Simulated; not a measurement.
**AlGaN$_{2}$: band-structure calculation (part 2 of 2)**

Continued. System: AlGaN$_{2}$ (Cm, 8 atoms in the cell). Method: DFT, PBE with spin-orbit coupling, plane waves, PAW; cutoff 420 eV, 8×8×6 k-mesh, fixed occupations. The structure was built on a prototype by a generator; it need not be a known phase. The geometry comes from this level: r2SCAN.

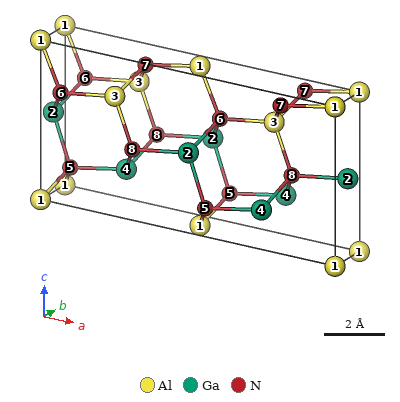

**Figure 1.** The structure (ball-and-stick view of the cell 2 times as large as that of the calculation, set on its symmetry axes, seen slightly off an axis; atoms are numbered from 1 in the order of the input). An atom can appear more than once, as a periodic image.

File rho_z.tsv, continued:
```
2.170239	5.186546e-1	0.000000e0	0.000000e0	0.000000e0	0.000000e0
2.305879	6.516125e-1	0.000000e0	0.000000e0	0.000000e0	0.000000e0
2.441519	9.003749e-1	0.000000e0	0.000000e0	0.000000e0	0.000000e0
2.577159	1.219099e0	0.000000e0	0.000000e0	0.000000e0	0.000000e0
2.712799	1.376727e0	0.000000e0	0.000000e0	0.000000e0	0.000000e0
2.848439	1.201124e0	0.000000e0	0.000000e0	0.000000e0	0.000000e0
2.984079	8.434256e-1	0.000000e0	0.000000e0	0.000000e0	0.000000e0
3.119719	5.627502e-1	0.000000e0	0.000000e0	0.000000e0	0.000000e0
3.255359	4.383657e-1	0.000000e0	0.000000e0	0.000000e0	0.000000e0
3.390999	4.134648e-1	0.000000e0	0.000000e0	0.000000e0	0.000000e0
3.526639	4.222412e-1	0.000000e0	0.000000e0	0.000000e0	0.000000e0
3.662279	4.301364e-1	0.000000e0	0.000000e0	0.000000e0	0.000000e0
3.797919	4.278724e-1	0.000000e0	0.000000e0	0.000000e0	0.000000e0
3.933559	4.140650e-1	0.000000e0	0.000000e0	0.000000e0	0.000000e0
4.069199	3.877756e-1	0.000000e0	0.000000e0	0.000000e0	0.000000e0
4.204839	3.563153e-1	0.000000e0	0.000000e0	0.000000e0	0.000000e0
4.340479	3.367883e-1	0.000000e0	0.000000e0	0.000000e0	0.000000e0
4.476119	3.416659e-1	0.000000e0	0.000000e0	0.000000e0	0.000000e0
4.611758	3.693632e-1	0.000000e0	0.000000e0	0.000000e0	0.000000e0
4.747398	4.048059e-1	0.000000e0	0.000000e0	0.000000e0	0.000000e0
4.883038	4.289466e-1	0.000000e0	0.000000e0	0.000000e0	0.000000e0
5.018678	4.324260e-1	0.000000e0	0.000000e0	0.000000e0	0.000000e0
5.154318	4.167202e-1	0.000000e0	0.000000e0	0.000000e0	0.000000e0
5.289958	3.861214e-1	0.000000e0	0.000000e0	0.000000e0	0.000000e0
```

File v_z.tsv:
```
# z_ang	v_es[eV]	v_tot[eV]	b_x[eV]	b_y[eV]	b_z[eV]
# format = dft-planar-average/11
# xc	pbe
# density_cutoff_ev	1680
# datasets	Al=:simpson_from_first_knot:soft	Ga=:simpson_from_first_knot:soft	N=:simpson_from_first_knot:soft
# lattice	5.199644052	-1.568432132	-0.003499506
# lattice	5.199644052	1.568432132	-0.003499506
# lattice	-0.948989083	0.000000000	5.341959898
# sites	8
# site	13	-0.009067387	0.000000000	-0.007372394
# site	31	4.733862703	0.000000000	2.679474242
# site	13	1.896351353	0.000000000	4.016317495
# site	31	7.554760982	0.000000000	1.315074324
# site	7	5.635251486	0.000000000	0.950445373
# site	7	0.032216625	0.000000000	3.724843826
# site	7	7.585511230	0.000000000	4.961888871
# site	7	2.810090286	0.000000000	2.368931092
0.000000	5.349353e0	-5.439631e0	0.000000e0	0.000000e0	0.000000e0
0.135640	6.249508e0	-4.482190e0	0.000000e0	0.000000e0	0.000000e0
0.271280	6.611806e0	-4.037560e0	0.000000e0	0.000000e0	0.000000e0
0.406920	6.026890e0	-4.557016e0	0.000000e0	0.000000e0	0.000000e0
0.542560	4.776595e0	-5.796849e0	0.000000e0	0.000000e0	0.000000e0
0.678200	3.539571e0	-7.146934e0	0.000000e0	0.000000e0	0.000000e0
0.813840	2.722567e0	-8.192339e0	0.000000e0	0.000000e0	0.000000e0
0.949480	2.433932e0	-8.702578e0	0.000000e0	0.000000e0	0.000000e0
1.085120	2.655394e0	-8.622271e0	0.000000e0	0.000000e0	0.000000e0
1.220760	3.347015e0	-7.974843e0	0.000000e0	0.000000e0	0.000000e0
1.356400	4.355641e0	-6.914024e0	0.000000e0	0.000000e0	0.000000e0
1.492040	5.379897e0	-5.759667e0	0.000000e0	0.000000e0	0.000000e0
1.627679	6.095220e0	-4.881673e0	0.000000e0	0.000000e0	0.000000e0
1.763319	6.048187e0	-4.802427e0	0.000000e0	0.000000e0	0.000000e0
1.898959	5.222056e0	-5.574700e0	0.000000e0	0.000000e0	0.000000e0
2.034599	4.147715e0	-6.685499e0	0.000000e0	0.000000e0	0.000000e0
2.170239	3.242169e0	-7.726095e0	0.000000e0	0.000000e0	0.000000e0
2.305879	2.701563e0	-8.442553e0	0.000000e0	0.000000e0	0.000000e0
2.441519	2.582942e0	-8.713158e0	0.000000e0	0.000000e0	0.000000e0
2.577159	2.969499e0	-8.421613e0	0.000000e0	0.000000e0	0.000000e0
2.712799	3.789665e0	-7.603463e0	0.000000e0	0.000000e0	0.000000e0
2.848439	4.790416e0	-6.513178e0	0.000000e0	0.000000e0	0.000000e0
2.984079	5.648601e0	-5.492990e0	0.000000e0	0.000000e0	0.000000e0
3.119719	5.882975e0	-5.070197e0	0.000000e0	0.000000e0	0.000000e0
3.255359	5.274547e0	-5.492165e0	0.000000e0	0.000000e0	0.000000e0
3.390999	4.332703e0	-6.257119e0	0.000000e0	0.000000e0	0.000000e0
3.526639	3.590661e0	-6.945896e0	0.000000e0	0.000000e0	0.000000e0
3.662279	3.274106e0	-7.356264e0	0.000000e0	0.000000e0	0.000000e0
3.797919	3.377320e0	-7.388393e0	0.000000e0	0.000000e0	0.000000e0
3.933559	3.886195e0	-6.997769e0	0.000000e0	0.000000e0	0.000000e0
4.069199	4.706399e0	-6.233848e0	0.000000e0	0.000000e0	0.000000e0
4.204839	5.603224e0	-5.319850e0	0.000000e0	0.000000e0	0.000000e0
4.340479	6.150700e0	-4.689480e0	0.000000e0	0.000000e0	0.000000e0
4.476119	5.888065e0	-4.815196e0	0.000000e0	0.000000e0	0.000000e0
4.611758	4.881958e0	-5.647736e0	0.000000e0	0.000000e0	0.000000e0
4.747398	3.773361e0	-6.629833e0	0.000000e0	0.000000e0	0.000000e0
4.883038	3.125746e0	-7.318938e0	0.000000e0	0.000000e0	0.000000e0
5.018678	3.067064e0	-7.525552e0	0.000000e0	0.000000e0	0.000000e0
5.154318	3.514901e0	-7.204902e0	0.000000e0	0.000000e0	0.000000e0
5.289958	4.338037e0	-6.450154e0	0.000000e0	0.000000e0	0.000000e0
```

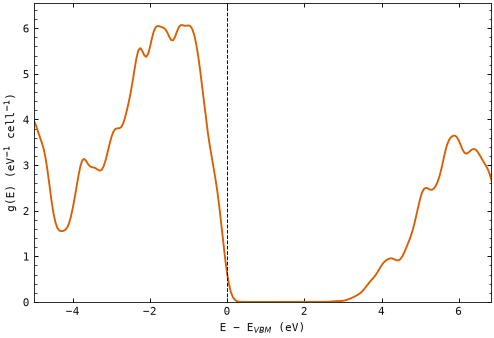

**Figure 2.** Density of states (the curve is built from the levels of the k mesh with Gaussians 0.3 eV wide, which also blur the band edges), with energies from the valence-band top. There is a gap of 2.84 eV on the k-point mesh. Small ripples come from the finite k-point mesh.

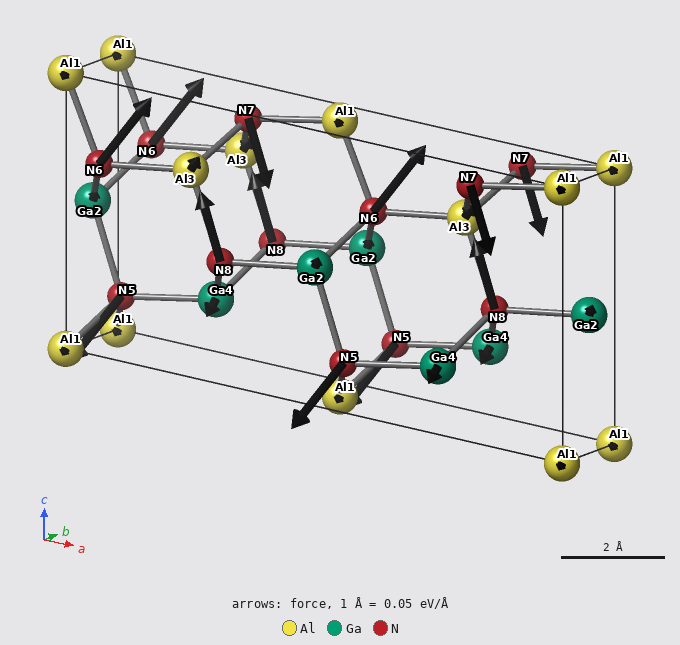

**Figure 3.** Forces on the atoms as black arrows (ball-and-stick view of the cell 2 times as large as that of the calculation, set on its symmetry axes, seen slightly off an axis; atoms are numbered from 1 in the order of the input). The largest act on N5, N6 (0.09 eV/Å); N7, N8 (0.07 eV/Å). The geometry is not a stationary point of this energy.

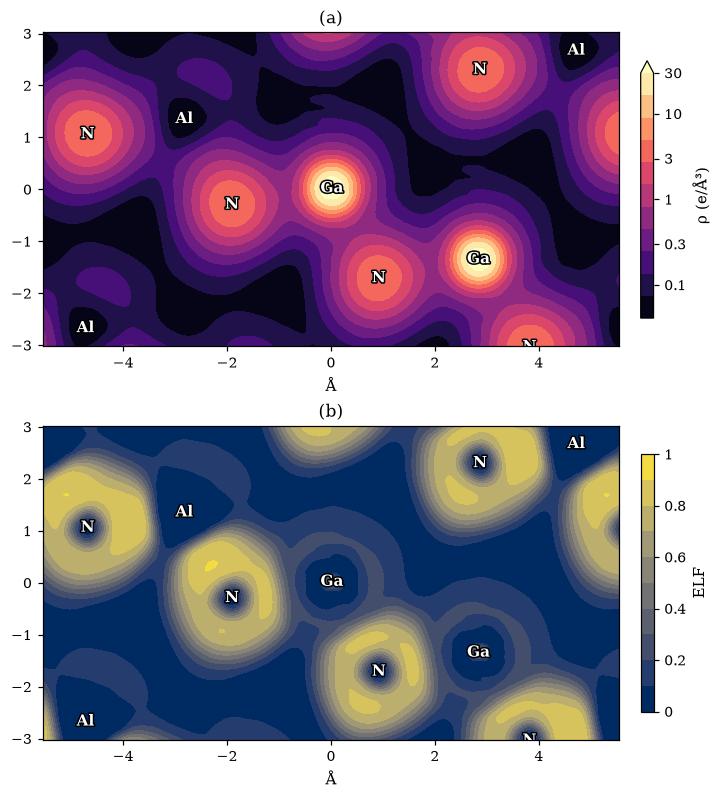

**Figure 4.** (a) valence charge density (pseudo); (b) ELF on the (010) plane of the conventional cell. Al–N (1.88 Å): ρ is about 0.7 e/Å³ halfway; the ELF peaks at about 0.90 between the atoms, which marks a polar covalent bond. Ga–N (1.95 Å): ρ at the midpoint is about 0.74 e/Å³; the ELF is about 0.45 at the midpoint. Away from the nuclei the density in this plane falls to 0.04 e/Å³ at its lowest. The fields are those of the smooth PAW valence density.

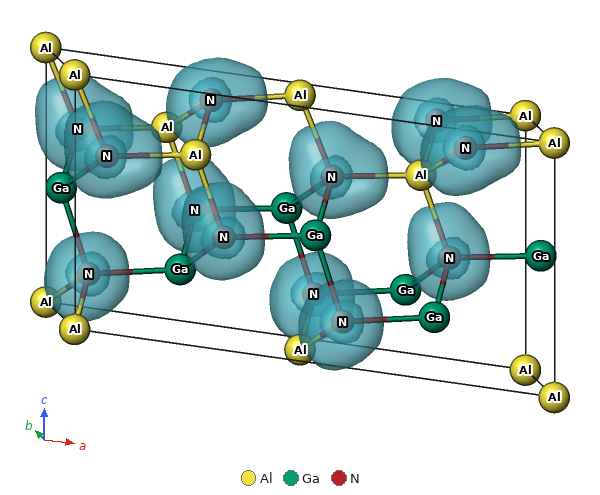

**Figure 5.** Isosurface of the electron localisation function at 0.7 (cyan), seen slightly off an axis. Core shells and regions of very low density are left out. Sticks mark near contacts. The outline is the cell set on symmetry axes. Profiles from the grid: Al–N (1.88 Å): the ELF peaks at about 0.90 between the atoms (a polar covalent bond). Ga–N (1.94 Å): the ELF is about 0.45 at the midpoint.

This output came from the following input.

The input:
```yaml
crystal:
  lattice:
    - [5.199644052, -1.5684321322, -0.0034995058]
    - [5.199644052, 1.5684321322, -0.0034995058]
    - [-0.9489890827, 0.0, 5.3419598981]
  atoms:
    - { symbol: Al, position: [-0.0009979837, -0.0009979837, -0.0013813991] }
    - { symbol: Ga, position: [0.5010428757, 0.5010428757, 0.5022465721] }
    - { symbol: Al, position: [0.2509935889, 0.2509935889, 0.7521722886] }
    - { symbol: Ga, position: [0.7490236524, 0.7490236524, 0.2471596146] }
    - { symbol: "N", position: [0.5581911267, 0.5581911267, 0.1786520635] }
    - { symbol: "N", position: [0.0667364019, 0.0667364019, 0.6973678175] }
    - { symbol: "N", position: [0.8142859184, 0.8142859184, 0.9299186371] }
    - { symbol: "N", position: [0.3107244197, 0.3107244197, 0.4438644057] }
kpoints:
  mp_grid: { grid: [8, 8, 6] }
  band_path:
    path:
      - [0.0, 0.0, 0.0]
      - [-0.2734704874, 0.2734704874, 0.0]
      - [-0.7265295126, -0.2734704874, 0.0]
      - [-0.5, -0.5, 0.0]
      - [-0.5, -0.5, 0.5]
      - [-0.7344278179, -0.2655721821, 0.5]
      - [-0.2655721821, 0.2655721821, 0.5]
      - [0.0, 0.0, 0.5]
      - [-0.5, 0.0, 0.5]
    npoints: 1
hamiltonian:
  xc: pbe
scf:
  occupations: { method: fixed }
  n_extra_bands: 12
magnetization:
  noncollinear: true
  spin_orbit: true
output:
  forces: true
  stress: true
  eigenvalues: true
  write_density: true
  write_potential: true
  elf: true
  volumetric_format: npy
```

Run as:
```bash
dft run input.yaml --threads 4 --pin off --max-ram 6451MiB --backend cpu --events-out ev --progress --plain --runs-dir out
```

Summary:

```json
{"quantity": "outcome", "value": "converged"}
{"quantity": "space group (tolerance 0.01 Å)", "value": "Cm (8)"}
{"quantity": "electrons treated", "value": "52"}
{"quantity": "free energy", "value": "−10184.3493 eV"}
{"quantity": "Fermi energy", "value": "8.455 eV"}
{"quantity": "gap on the k-point mesh", "value": "2.84 eV"}
{"quantity": "net moment of the cell", "value": "0.00 μB"}
{"quantity": "integrated absolute moment", "value": "0.00 μB"}
{"quantity": "pressure", "value": "5.43 GPa"}
{"quantity": "largest force (length of the vector)", "value": "0.087 eV/Å"}
{"quantity": "hardware", "value": "4 threads of Arm Neoverse V1, 24 GiB of memory available, shared host"}
{"quantity": "wall time", "value": "85 s (CPU time 5.7 min)"}
{"quantity": "peak memory", "value": "1.5 GiB"}
```

Remarks:

The cell is under a pressure of 5.4 GPa at this level, so it is not at its volume of zero pressure.
